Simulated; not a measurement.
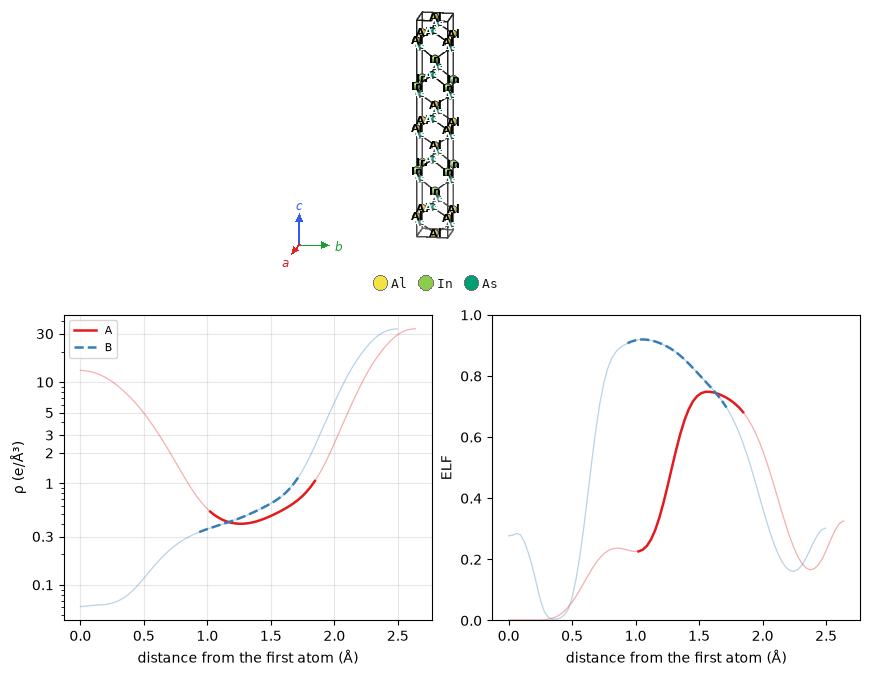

Figure 1: Al3In2As5. Valence charge density (pseudo) and electron localisation function along straight lines between neighbouring atoms. Thin, pale parts lie inside the atomic spheres. The structure is drawn too.

Space group I-4m2; a structure generated by program, which may or may not match a known phase.

Level of theory: DFT PBE, scalar-relativistic, plane waves, PAW.

The density is the valence pseudo-density of a PAW calculation; it isn't the true density close to the nuclei.

Which curve belongs to which contact (Al–As and In–As)? The first atom named is at distance zero.

Answer. Curve A: In–As (2.64 Å): ρ is about 0.41 e/Å³ halfway; the ELF peaks at about 0.75 between the atoms. Curve B: Al–As (2.50 Å): ρ at the midpoint is about 0.45 e/Å³; the ELF peaks at about 0.90 between the atoms, as expected for a shared electron pair.

Run time: the PBE cell relaxation behind this (10 atoms in its input) needed 9.4 min (wall time) on 4 threads of AMD EPYC (Zen 3), with a peak memory of 1.6 GiB. The host was shared, and the program was a development build.
